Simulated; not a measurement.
**Run report: SiB$_{3}$, geometry relaxation**

The run: geometry relaxation of SiB$_{3}$ (P6/mmm, 4 atoms in the cell). Method and program: DFT PBE, scalar-relativistic, plane waves, PAW, no spin polarisation.

The structure was made by a generator, so it may or may not be a known phase.

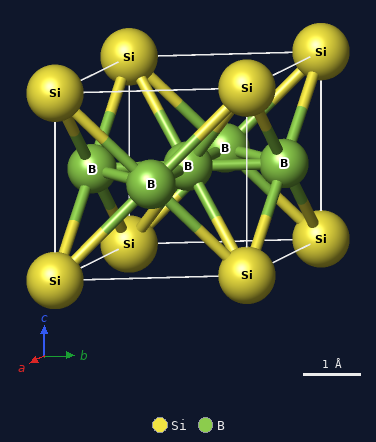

The input geometry (ball-and-stick view of the cell of the calculation, seen slightly off an axis).

The input
```yaml
crystal:
  lattice:
    - [3.4290592009, 0.0, 0.0]
    - [-1.7145296004, 2.969652379, 0.0]
    - [0.0, 0.0, 3.389838433]
  atoms:
    - { symbol: Si, position: [0.0, 0.0, 0.0] }
    - { symbol: B, position: [0.5, 0.0, 0.5] }
    - { symbol: B, position: [0.0, 0.5, 0.5] }
    - { symbol: B, position: [0.5, 0.5, 0.5] }
basis:
  ecutwfc: 420
kpoints:
  mp_grid: { grid: [6, 6, 6] }
hamiltonian:
  xc: pbe
scf:
  occupations: { method: gaussian, width: 0.1 }
  lower_state_search: "off"
output:
  forces: true
  stress: true
  eigenvalues: true
relax:
  adjacent_minimum: "off"
  f_tol: 0.04
  max_steps: 70
  cell: { stress_tol: 0.4 }
```

Command:
```bash
dft run input.yaml --threads 1 --pin off --max-ram 2560MiB --backend cpu --events-out ev --progress --plain --runs-dir out
```

Output
```
Engine: dft, aarch64-unknown-linux-gnu
Pseudopotentials: kind: paw
Pseudopotential: Si, paw, valence charge 4, recommended cutoff 420 eV (normal), Si.paw
Pseudopotential: B, paw, valence charge 3, recommended cutoff 420 eV (normal), B.paw
Functional definition: PBE
  parameter kappa = 0.804
  parameter beta = 0.06672455060314922
  exchange = pbe_x(kappa = kappa, mu = beta*pi^2/3)
  correlation = pbe_c(beta = beta)
Crystal: 4 atoms, lattice volume = 34.519 Å³
Basis set: ecut = 420 eV, 671 PW (Γ), exchange–correlation on 48×48×48 points (8 copies of the dense FFT grid, shifted against one another)
Bands: 11, of which v1, the nominal top of the filled ones, is band 7 counted from 1 (6 counted from 0)
Symmetry: 24 space group operations
Space group: P6/mmm (ITA 191), of the structure as read, at distance tolerance 3.3e-5 Å
k-points: 28 of 216
Non-local potential: Si, projectors of the file, l = 0: 2, l = 1: 2, l = 2: 2
Non-local potential: B, projectors of the file, l = 0: 2, l = 1: 2, l = 2: 1
PAW form: soft (Blöchl's): semilocal exchange-correlation on the pseudo side does not see the compensation charge
PAW one-centre angular grid: Si, 110 points (default); XC on 64 Gauss nodes
PAW one-centre angular grid: B, 110 points (default); XC on 64 Gauss nodes
Initial density: superposition of atomic densities (neutral atoms: chi_scale 0, normalization atom), corrected by the library's trained network
Initial wavefunctions: pseudopotential atomic-orbital guess
Functional: x = pbe(κ = 0.804, μ = 0.2195149727645171), c = pbe(β = 0.06672455060314922)
SCF iter   1: F=—  HF=-1101.088320 eV  |F-HF|=—  |Δ(HF+E_count)|=         —  Δρ=1.08e-2  dr2=5.32e-2  ethr=1.77e-3  ⟨swp⟩=5.5  Hψ=2075  notcnv=0
preconditioner: auto → none  [insulator: Δε(μ)=0.208 eV  Ē_g=11.072 eV  σ=0.100 eV  W_gap=0.65  n_scr=8 (ndim 8)  ℏωp=22.8 eV  f_vac=0.000  D(μ)=0.88/eV (n_scr^D=8)  ε∞_Penn≈5.2]
SCF iter   2: F=—  HF=-1101.071676 eV  |F-HF|=—  |Δ(HF+E_count)|=   1.66e-2  Δρ=4.13e-3  dr2=4.06e-3  ethr=4.09e-4  ⟨swp⟩=2.9  Hψ=731  notcnv=0  defer=9
SCF iter   3: F=—  HF=-1101.071062 eV  |F-HF|=—  |Δ(HF+E_count)|=   6.14e-4  Δρ=1.86e-3  dr2=5.64e-4  ethr=3.13e-5  ⟨swp⟩=2.6  Hψ=444  notcnv=0  defer=9
SCF iter   4: F=—  HF=-1101.071084 eV  |F-HF|=—  |Δ(HF+E_count)|=   2.21e-5  Δρ=3.84e-4  dr2=2.47e-5  ethr=4.34e-6  ⟨swp⟩=2.2  Hψ=460  notcnv=0  defer=9
SCF iter   5: F=—  HF=-1101.071095 eV  |F-HF|=—  |Δ(HF+E_count)|=   1.15e-5  Δρ=2.94e-5  dr2=2.35e-7  ethr=1.90e-7  ⟨swp⟩=2.2  Hψ=410  notcnv=0  defer=9
SCF iter   6: F=-1101.071095 eV  HF=-1101.071095 eV  |F-HF|=1.83e-8  |Δ(HF+E_count)|=   6.02e-8  Δρ=6.13e-6  dr2=2.35e-8  ethr=7.69e-10  ⟨swp⟩=7.0  Hψ=1695  notcnv=0
SCF 1 converged in 6 iterations: F = -1101.071095 eV  dr2 = 2.35e-8
  greatest PAW one-centre occupation: 0.662 electrons in one spin orbital (limit 2), on the Si atom at site 0 (counted from 0), in its partial waves of l = 0
relax step   1: F+E_penalty+E_count = -1101.07109532 eV  Δ(F+E_penalty+E_count) = +0.000e0 eV  max|allowed force component| = 1.676e-30 eV/Å  Δτ_max = 0.0000 Å  P = +2.911 GPa  Ω = 34.519 Å³  (6 SCF iters, dr2 threshold 1.00e-7 eV, accepted)
Crystal: 4 atoms, lattice volume = 35.190 Å³
Initial density: handed on by an earlier stage of this run
Initial wavefunctions: those handed on with the density
iter 1 solved again at ethr=1.30e-5 eV; its pass at ethr=3.10e-3 eV (dr2=1.69e-3 eV) is discarded
SCF iter   1: F=—  HF=-1101.098580 eV  |F-HF|=—  |Δ(HF+E_count)|=         —  Δρ=2.52e-3  dr2=1.65e-3  ethr=1.30e-5  ⟨swp⟩=1.2  Hψ=2292  notcnv=0
preconditioner: auto → none  [insulator: Δε(μ)=0.229 eV  Ē_g=10.954 eV  σ=0.100 eV  W_gap=0.58  n_scr=8 (ndim 8)  ℏωp=22.6 eV  f_vac=0.000  D(μ)=0.57/eV (n_scr^D=0)  ε∞_Penn≈5.2]
SCF iter   2: F=—  HF=-1101.098420 eV  |F-HF|=—  |Δ(HF+E_count)|=   1.59e-4  Δρ=1.20e-3  dr2=2.78e-4  ethr=1.27e-5  ⟨swp⟩=2.1  Hψ=402  notcnv=0
SCF iter   3: F=—  HF=-1101.098441 eV  |F-HF|=—  |Δ(HF+E_count)|=   2.06e-5  Δρ=3.70e-4  dr2=5.17e-5  ethr=2.14e-6  ⟨swp⟩=2.1  Hψ=454  notcnv=0
SCF iter   4: F=-1101.098434 eV  HF=-1101.098433 eV  |F-HF|=7.26e-8  |Δ(HF+E_count)|=   7.48e-6  Δρ=2.79e-5  dr2=1.64e-7  ethr=3.08e-9  ⟨swp⟩=4.9  Hψ=1901  notcnv=0
SCF 2 converged in 4 iterations: F = -1101.098434 eV  dr2 = 1.64e-7
  greatest PAW one-centre occupation: 0.674 electrons in one spin orbital (limit 2), on the Si atom at site 0 (counted from 0), in its partial waves of l = 0
relax step   2: F+E_penalty+E_count = -1101.09843350 eV  Δ(F+E_penalty+E_count) = -2.734e-2 eV  max|allowed force component| = 1.019e-30 eV/Å  Δτ_max = 0.0000 Å  P = +1.888 GPa  Ω = 35.190 Å³  energy of the carried Pulay correction = -1.035e-3 eV  (4 SCF iters, dr2 threshold 4.00e-7 eV, accepted)
Crystal: 4 atoms, lattice volume = 35.813 Å³
Basis set: ecut = 420 eV, 695 PW (Γ), exchange–correlation on 48×48×48 points (8 copies of the dense FFT grid, shifted against one another)
iter 1 solved again at ethr=1.97e-5 eV; its pass at ethr=3.10e-3 eV (dr2=2.56e-3 eV) is discarded
SCF iter   1: F=—  HF=-1101.102946 eV  |F-HF|=—  |Δ(HF+E_count)|=         —  Δρ=2.15e-3  dr2=2.46e-3  ethr=1.97e-5  ⟨swp⟩=1.4  Hψ=2215  notcnv=0
preconditioner: auto → none  [metal: Δε(μ)=0.072 eV  Ē_g=10.817 eV  σ=0.100 eV  W_gap=0.38  n_scr=8 (ndim 8)  ℏωp=22.4 eV  f_vac=0.000  D(μ)=0.91/eV (n_scr^D=8)]
SCF iter   2: F=—  HF=-1101.102454 eV  |F-HF|=—  |Δ(HF+E_count)|=   4.92e-4  Δρ=9.84e-4  dr2=3.13e-4  ethr=1.89e-5  ⟨swp⟩=2.1  Hψ=436  notcnv=0
SCF iter   3: F=—  HF=-1101.102407 eV  |F-HF|=—  |Δ(HF+E_count)|=   4.67e-5  Δρ=4.95e-4  dr2=5.43e-5  ethr=2.41e-6  ⟨swp⟩=2.6  Hψ=452  notcnv=0
SCF iter   4: F=—  HF=-1101.102410 eV  |F-HF|=—  |Δ(HF+E_count)|=   2.93e-6  Δρ=1.28e-4  dr2=3.70e-6  ethr=4.18e-7  ⟨swp⟩=1.0  Hψ=308  notcnv=0
SCF iter   5: F=-1101.102411 eV  HF=-1101.102411 eV  |F-HF|=8.68e-9  |Δ(HF+E_count)|=   3.39e-7  Δρ=1.69e-5  dr2=5.82e-8  ethr=3.08e-9  ⟨swp⟩=3.8  Hψ=1469  notcnv=0
SCF 3 converged in 5 iterations: F = -1101.102411 eV  dr2 = 5.82e-8
  greatest PAW one-centre occupation: 0.678 electrons in one spin orbital (limit 2), on the Si atom at site 0 (counted from 0), in its partial waves of l = 0
relax step   3: F+E_penalty+E_count = -1101.10241062 eV  Δ(F+E_penalty+E_count) = -3.977e-3 eV  max|allowed force component| = 1.430e-30 eV/Å  Δτ_max = 0.0000 Å  P = +0.125 GPa  Ω = 35.813 Å³  energy of the carried Pulay correction = -1.993e-3 eV  (5 SCF iters, dr2 threshold 4.00e-7 eV, accepted)
Crystal: 4 atoms, lattice volume = 35.730 Å³
iter 1 solved again at ethr=3.68e-7 eV; its pass at ethr=3.10e-3 eV (dr2=4.78e-5 eV) is discarded
SCF iter   1: F=—  HF=-1101.103165 eV  |F-HF|=—  |Δ(HF+E_count)|=         —  Δρ=4.94e-4  dr2=5.25e-5  ethr=3.68e-7  ⟨swp⟩=2.0  Hψ=2154  notcnv=0
preconditioner: auto → none  [insulator: Δε(μ)=0.141 eV  Ē_g=10.840 eV  σ=0.100 eV  W_gap=0.67  n_scr=8 (ndim 8)  ℏωp=22.4 eV  f_vac=0.000  D(μ)=0.73/eV (n_scr^D=2)  ε∞_Penn≈5.3]
SCF iter   2: F=—  HF=-1101.103169 eV  |F-HF|=—  |Δ(HF+E_count)|=   3.79e-6  Δρ=2.36e-4  dr2=1.10e-5  ethr=3.68e-7  ⟨swp⟩=1.0  Hψ=308  notcnv=0
SCF iter   3: F=-1101.103169 eV  HF=-1101.103169 eV  |F-HF|=2.01e-8  |Δ(HF+E_count)|=   1.16e-7  Δρ=1.48e-5  dr2=7.28e-8  ethr=3.08e-9  ⟨swp⟩=4.4  Hψ=1468  notcnv=0
SCF 4 converged in 3 iterations: F = -1101.103169 eV  dr2 = 7.28e-8
relax step   4: F+E_penalty+E_count = -1101.10316887 eV  Δ(F+E_penalty+E_count) = -7.582e-4 eV  max|allowed force component| = 4.142e-30 eV/Å  Δτ_max = 0.0000 Å  P = +0.166 GPa  Ω = 35.730 Å³  energy of the carried Pulay correction = -1.875e-3 eV  (3 SCF iters, dr2 threshold 4.00e-7 eV, accepted)
Initial wavefunctions: pseudopotential atomic-orbital guess (no wavefunctions were taken with the density)
iter 1 solved again at ethr=1.64e-8 eV; its pass at ethr=3.10e-3 eV (dr2=2.13e-6 eV) is discarded
SCF iter   1: F=—  HF=-1101.105582 eV  |F-HF|=—  |Δ(HF+E_count)|=         —  Δρ=1.27e-4  dr2=6.61e-7  ethr=1.64e-8  ⟨swp⟩=3.5  Hψ=2965  notcnv=0
preconditioner: auto → none  [insulator: Δε(μ)=0.140 eV  Ē_g=10.840 eV  σ=0.100 eV  W_gap=0.67  n_scr=8 (ndim 8)  ℏωp=22.4 eV  f_vac=0.000  D(μ)=0.73/eV (n_scr^D=2)  ε∞_Penn≈5.3]
SCF iter   2: F=—  HF=-1101.105594 eV  |F-HF|=—  |Δ(HF+E_count)|=   1.22e-5  Δρ=6.55e-5  dr2=1.71e-7  ethr=5.09e-9  ⟨swp⟩=2.8  Hψ=492  notcnv=0
SCF iter   3: F=—  HF=-1101.105595 eV  |F-HF|=—  |Δ(HF+E_count)|=   1.56e-6  Δρ=6.54e-6  dr2=2.90e-8  ethr=1.31e-9  ⟨swp⟩=2.0  Hψ=487  notcnv=0
SCF iter   4: F=-1101.105595 eV  HF=-1101.105595 eV  |F-HF|=2.03e-10  |Δ(HF+E_count)|=   5.55e-9  Δρ=1.42e-6  dr2=2.76e-10  ethr=1.97e-11  ⟨swp⟩=3.7  Hψ=1473  notcnv=0
SCF 5 converged in 4 iterations: F = -1101.105595 eV  dr2 = 2.76e-10
relax step   5: F+E_penalty+E_count = -1101.10559541 eV  Δ(F+E_penalty+E_count) = -2.427e-3 eV  max|allowed force component| = 2.235e-30 eV/Å  Δτ_max = 0.0000 Å  P = +0.241 GPa  Ω = 35.730 Å³  stress off target by 2.83e-1 GPa  SCF on the basis re-selected at this cell (its energy is not comparable with the rows above)  (4 SCF iters)
```

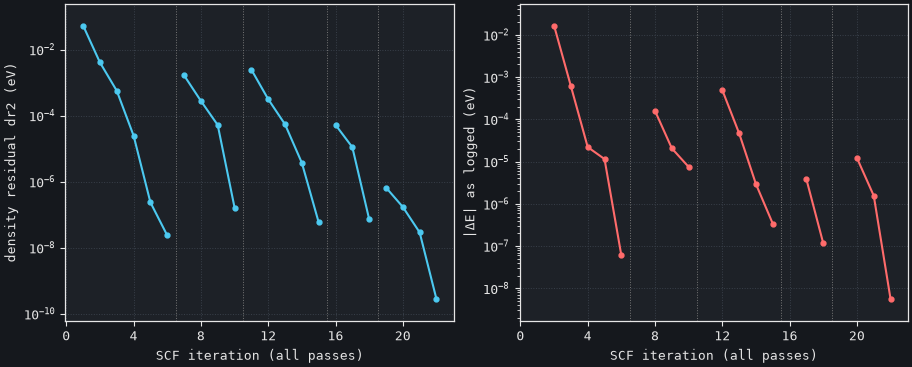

Convergence of the self-consistent field: density residual dr2 and size of the energy change against the SCF iteration. The dotted lines part the SCF passes of the relaxation: geometry steps, rejected trials and re-solves on a re-selected basis. The 5 passes take 3 to 6 iterations each, 22 in all.

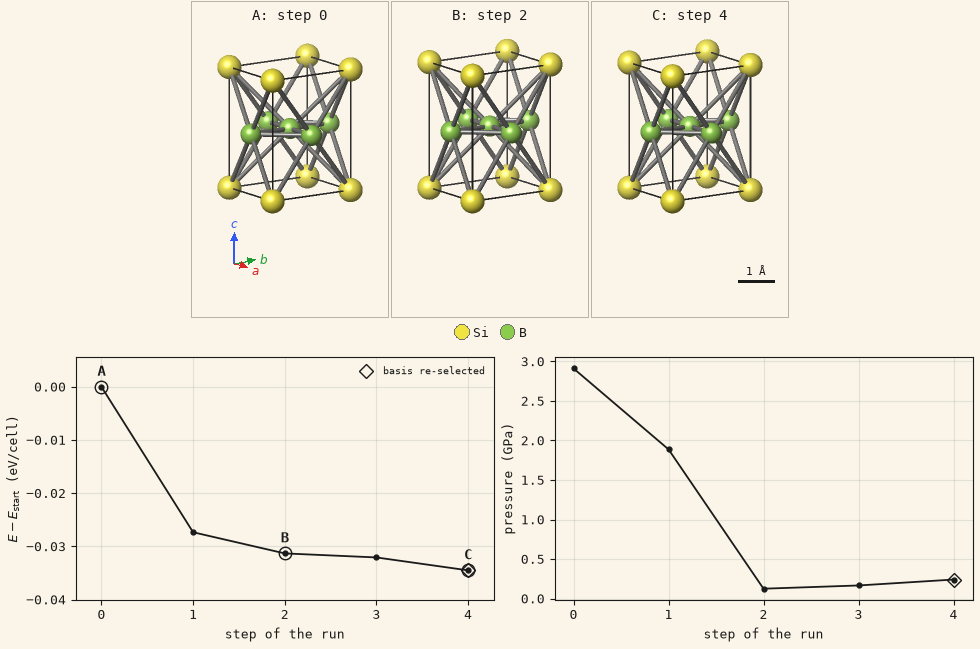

Frames of the relaxation (ball-and-stick view of the cell of the calculation, seen slightly off an axis) above the curves, on which the letters mark them (the first geometry is step 0 here and step 1 in the log).

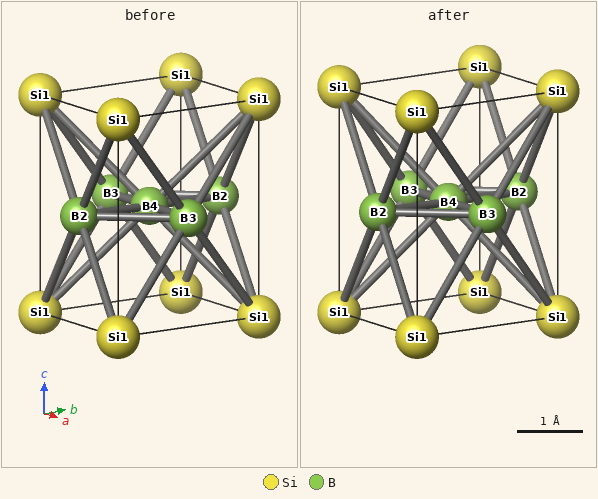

Before (left) and after (right) the relaxation, at one scale (ball-and-stick view of the cell of the calculation, seen slightly off an axis). The energy falls by 32.1 meV per cell of the calculation in 3 geometry steps. All forces vanish by symmetry, so only the cell relaxes. The pressure goes from 2.91 to 0.24 GPa. The atoms keep their places relative to the cell (all moves are under 0.005 Å). The drawn cell changes as follows: a = b 3.429 → 3.427 Å (−0.1 %), c 3.390 → 3.514 Å (+3.7 %); the volume changes by +3.5 %. Distances before and after: Si1–B2 2.411 → 2.454 Å. The space group stays P6/mmm (No. 191). A last SCF at the same geometry on a re-selected plane-wave basis shifts the energy by −2.4 meV per cell of the calculation. (Atoms are counted from 1 in the order of the input.)

```
basis re-selected at this cell: Δ(F+E_penalty+E_count) = -2.427e-3 eV, ΔP = +0.075 GPa vs the last step (what re-selecting the basis moved, of the pressure what is left beyond the Pulay correction that the steps carried, after the strain that the cell walked since its last selection, with what the two solves' SCF thresholds leave and, on support functions, any second-order correction that the steps lacked; it is no measure of the basis error at this ecutwfc). This SCF's stress stands 2.83e-1 GPa from its target on what of the cell is left free (relax.cell.stress_tol is 4.00e-1 GPa) and its largest allowed force component is 2.24e-30 eV/Å (relax.f_tol is 4.00e-2 eV/Å): within both
SCF converged after 4 iterations
Free energy (F): -1101.105595 eV
Harris-Foulkes:  -1101.105595 eV  (|F-HF|=2.03e-10)
Internal energy: -1101.101948 eV  (E = F + TS)
E sigma→0 (E₀):  -1101.103772 eV
Entropy (-TS):   -0.003648 eV (-0.912 meV/atom)
Fermi energy:    10.717375 eV
--- Per-component energies (eV) ---
  E_band       = 48.443315
  E_kinetic    = 188.754714
  E_local      = -79.516667  (includes V_loc(G=0)·N_el)
  E_nonlocal   = 59.463300
  E_hartree    = 25.992958
  E_xc         = -152.555881
  E_vxc        = -162.484932  (∫ρ·V_xc dr)
  E_paw        = -747.780250  (= ΣΔE_a)
  E_vpaw       = -9.759114  (= ΣTr[D̂ρ^β])
  E_aug_tail   = -0.000002  (compensation charges beyond the density's cutoff)
  E_ewald      = -395.460120
  E_smearing   = -0.003648  (= −TS)
  E_closure    = -0.000000  (closes the sum)
  Σ components = -1101.105595   (vs F -1101.105595, Δ=0.00e0)
--- Forces (eV/Å), atoms counted from 1 ---
  atom   1  Si     0.00000000     0.00000000     0.00000000
  atom   2  B     -0.00000000     0.00000000     0.00000000
  atom   3  B      0.00000000     0.00000000     0.00000000
  atom   4  B      0.00000000     0.00000000     0.00000000
  max |Σ_I F_I| component: 3.68e-30 eV/Å
--- Stress (GPa, compression-positive) ---
        0.283399      -0.000000      -0.000000
       -0.000000       0.283399      -0.000000
       -0.000000      -0.000000       0.155915
  P = ⅓ Tr σ = 0.2409 GPa (2.409 kbar)
--- Band table (eV; the first three rows and the last of 28) ---
  k-point 0: bands = ["-5.3834", "2.9418", "4.2741", "6.5377", "6.5377", "6.9204", "11.9982", "11.9982", "13.9859", "17.0852", "17.0852"]
  k-point 1: bands = ["-5.1335", "2.3723", "2.9803", "6.6999", "6.6999", "9.0862", "12.2081", "12.2081", "14.4848", "16.0586", "16.0586"]
  k-point 2: bands = ["-4.4628", "0.1430", "3.0588", "7.0770", "7.0770", "11.8298", "12.8265", "12.8265", "14.2324", "14.2324", "15.1441"]
  k-point 27: bands = ["-0.2696", "-0.2696", "1.0528", "3.7553", "4.8077", "4.8077", "11.2705", "11.2705", "18.5994", "18.9032", "18.9032"]
--- Relaxed structure (4 steps of the walk, 4 accepted, 1 SCFs on fresh bases) ---
  F+E_penalty+E_count = -1101.10559541 eV   max|allowed force component| = 2.235e-30 eV/Å   (the final SCF, on the basis selected at the relaxed cell)
  cell:  # Å, volume = 35.7304 Å³
    - [3.42661057971237, -2.884691878609725e-11, -4.8678835229646056e-33]
    - [-1.7133052898312027, 2.967531810921858, 4.805279082808043e-33]
    - [-4.678533438919805e-33, 2.70686577537503e-33, 3.513802330009758]
  atoms:
    - { symbol: Si, position: [8.734570203938893e-35, -7.220042692554139e-35, -4.571815981071874e-35] }
    - { symbol: B, position: [0.49999999999999994, 8.077931108659861e-28, 0.5000000000000001] }
    - { symbol: B, position: [-2.7755575615628914e-17, 0.5000000000000001, 0.5000000000000001] }
    - { symbol: B, position: [0.4999999999999999, 0.5, 0.5000000000000001] }
```

Trajectory as extended XYZ (Å, eV, eV/Å), 5 frames, from step=1 to step=5
```
4
Lattice="3.4291 0.0000 0.0000 -1.7145 2.9697 0.0000 0.0000 0.0000 3.3898" Properties=species:S:1:pos:R:3:forces:R:3 step=1 energy=-1101.07110 pressure_GPa=2.91
Si    0.0000    0.0000    0.0000    0.0000   0.0000   0.0000
B     1.7145    0.0000    1.6949    0.0000   0.0000   0.0000
B    -0.8573    1.4848    1.6949    0.0000   0.0000   0.0000
B     0.8573    1.4848    1.6949    0.0000   0.0000   0.0000
4
Lattice="3.4227 0.0000 0.0000 -1.7113 2.9641 0.0000 0.0000 0.0000 3.4686" Properties=species:S:1:pos:R:3:forces:R:3 step=2 energy=-1101.09843 pressure_GPa=1.89
Si    0.0000    0.0000    0.0000    0.0000   0.0000   0.0000
B     1.7113    0.0000    1.7343    0.0000   0.0000   0.0000
B    -0.8557    1.4821    1.7343    0.0000   0.0000   0.0000
B     0.8557    1.4821    1.7343    0.0000   0.0000   0.0000
4
Lattice="3.4237 0.0000 0.0000 -1.7119 2.9650 0.0000 0.0000 0.0000 3.5278" Properties=species:S:1:pos:R:3:forces:R:3 step=3 energy=-1101.10241 pressure_GPa=0.13
Si    0.0000    0.0000    0.0000    0.0000   0.0000   0.0000
B     1.7119    0.0000    1.7639    0.0000   0.0000   0.0000
B    -0.8559    1.4825    1.7639    0.0000   0.0000   0.0000
B     0.8559    1.4825    1.7639    0.0000   0.0000   0.0000
4
Lattice="3.4266 0.0000 0.0000 -1.7133 2.9675 0.0000 0.0000 0.0000 3.5138" Properties=species:S:1:pos:R:3:forces:R:3 step=4 energy=-1101.10317 pressure_GPa=0.17
Si    0.0000    0.0000    0.0000    0.0000   0.0000   0.0000
B     1.7133    0.0000    1.7569    0.0000   0.0000   0.0000
B    -0.8567    1.4838    1.7569    0.0000   0.0000   0.0000
B     0.8567    1.4838    1.7569    0.0000   0.0000   0.0000
4
Lattice="3.4266 0.0000 0.0000 -1.7133 2.9675 0.0000 0.0000 0.0000 3.5138" Properties=species:S:1:pos:R:3:forces:R:3 step=5 energy=-1101.10559 pressure_GPa=0.24
Si    0.0000    0.0000    0.0000    0.0000   0.0000   0.0000
B     1.7133    0.0000    1.7569    0.0000   0.0000   0.0000
B    -0.8567    1.4838    1.7569    0.0000   0.0000   0.0000
B     0.8567    1.4838    1.7569    0.0000   0.0000   0.0000
```

Summary

| quantity | value |
| --- | --- |
| outcome | converged |
| space group (tolerance 0.01 Å) | P6/mmm (191) |
| electrons treated | 13 |
| free energy | −1101.1056 eV |
| Fermi energy | 10.717 eV |
| gap on the k-point mesh | none (metallic) |
| pressure | 0.24 GPa |
| final volume | 35.73 Å³ |
| largest force (length of the vector) at the end | under 0.001 eV/Å |
| final cell | a = 3.427 Å, b = 3.427 Å, c = 3.514 Å, α = 90.00°, β = 90.00°, γ = 120.00° |
| hardware | 1 thread of Arm Neoverse V2, 24 GiB of memory available, shared host |
| wall time | 3.8 s |
| peak memory | 0.28 GiB |
